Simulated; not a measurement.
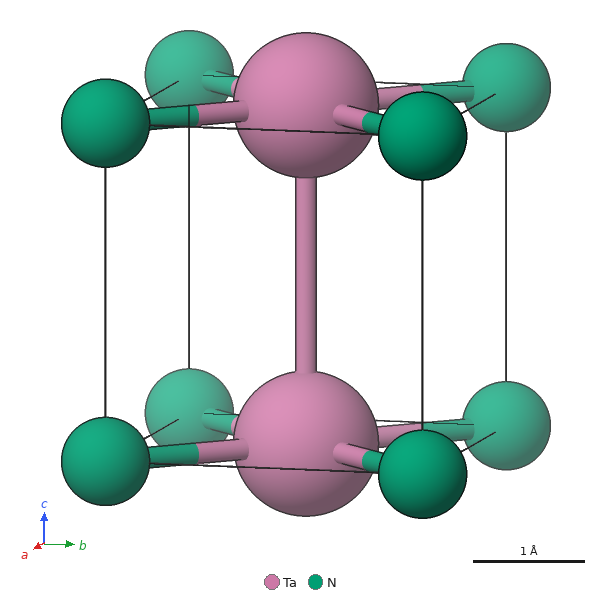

The crystal in a ball-and-stick representation, seen slightly off an axis. One conventional unit cell is outlined, and atoms on its boundary appear in each equivalent place. Cell: a = 2.96 Å, b = 2.96 Å, c = 3.09 Å, α = 90.00°, β = 90.00°, γ = 90.00°.

Provenance: a random cell made by a generator, so it need not be a real form of the compound. Earlier steps of the study, as a rule a relaxation of our own, may have changed the cell and positions, so they can lie some per cent off the listed ones. It was run through an electronic-structure code as a DFT input.

Characterise what is shown.

Answer. Formula: TaN. It is primitive tetragonal, space group P4/mmm (No. 123). Cell content: 1 Ta, 1 N, that is 1 formula unit. Within bonding distance, the neighbour counts come to Ta 10 and N 4.

Calculation details: DFT PBE, scalar-relativistic, plane waves, PAW; plane-wave cutoff 420 eV, k-points on an 18×18×18 grid, Gaussian smearing of 0.1 eV, no spin polarisation.

Is it conducting or gapped at this level?

Answer. No gap: in this calculation bands cross the Fermi level.

Predict the Bader charges.

Answer. Ta +1.63 e; N -1.63 e.

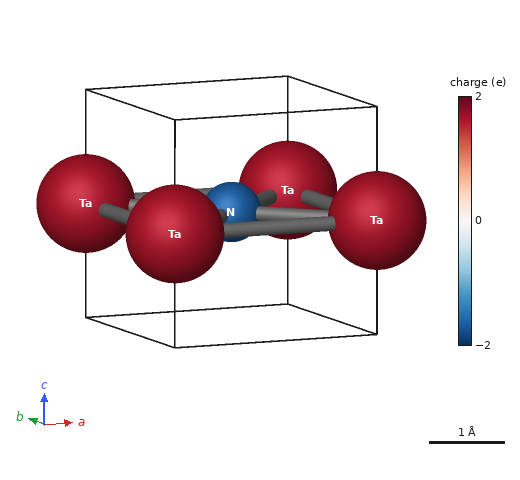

The atoms coloured by those charges. The run's cell of 2 atoms is drawn, so axes and origin can differ from the first picture.

Is this an equilibrium geometry for the method given?

Answer. Yes. All forces vanish to within 0.01 eV/Å. The pressure is 0.0 GPa, close to zero.

Time and hardware: a run of the PBE single point behind this (2 atoms in its input) took 49 s of wall time on one thread of Arm Neoverse V1, with a peak memory of 0.5 GiB. Launch command: `dft run input.yaml --threads 1 --pin off --max-ram 2560MiB --backend cpu --events-out ev --progress --plain --runs-dir out`. The host was shared with other jobs. The program was a development build.
